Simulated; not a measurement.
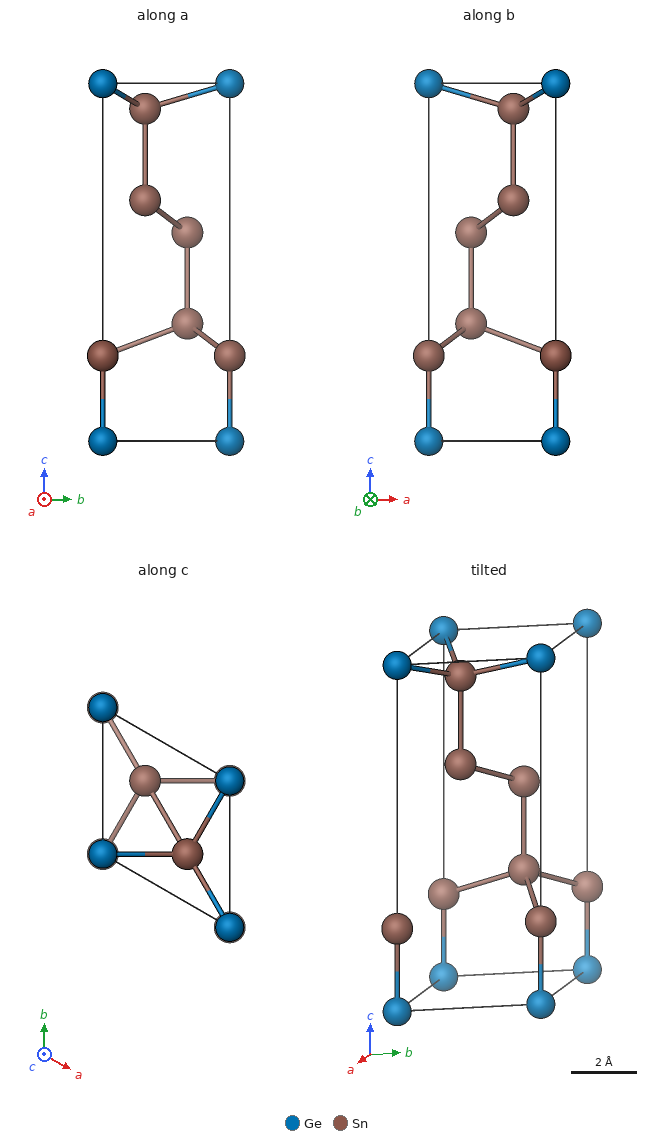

View along the a axis, along the b axis, along the c axis and slightly off an axis, drawn as a ball-and-stick model. The parallelepiped is the conventional unit cell.

Lattice parameters: a = 4.552 Å, b = 4.552 Å, c = 11.108 Å, α = 90.00°, β = 90.00°, γ = 120.00°. Put a along x and b in the xy plane.

> Give the structure in the form of a POSCAR file, with free fractional coordinates to two decimals.

```
Ge Sn
1.0
     4.552    0.000    0.000
    -2.276    3.942    0.000
     0.000    0.000   11.108
Ge Sn
1 5
Direct
  0.00 0.00 0.00
  0.6667 0.3333 0.67
  0.3333 0.6667 0.33
  0.6667 0.3333 0.93
  0.3333 0.6667 0.58
  0.00 0.00 0.24
```

The initial geometry was a structure type filled with these elements by a generator (whether the compound takes this form wasn't checked). Earlier steps of the study may have refined or changed the cell and positions. It was run through an electronic-structure code as a DFT input.
